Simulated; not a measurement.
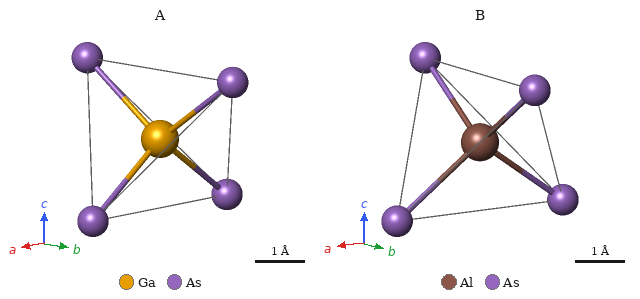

Coordination polyhedra in AlGaAs2 (P-4m2). The shape measure S (0 to 100) is the computed least-squares distance from an ideal polyhedron; S = 0 means ideal. Origin: coordinates from a relaxation with the program, DFT, PBE, plane waves, PAW; the starting structure was generated, so it need not be a known form of this composition.

Q: Which coordination does each panel show?

A: A. GaAs4: an essentially ideal tetrahedron (coordination number 4, S = 0.00; next best see-saw, S = 9.8); mean bond 2.49 Å.
B. AlAs4: an essentially ideal tetrahedron (coordination number 4, S = 0.00; next best see-saw, S = 9.6); mean bond 2.48 Å.

The PBE relaxation behind this (4 atoms in its input) took 20 s (wall time) on 2 threads (processor not recorded). The program was a development build.
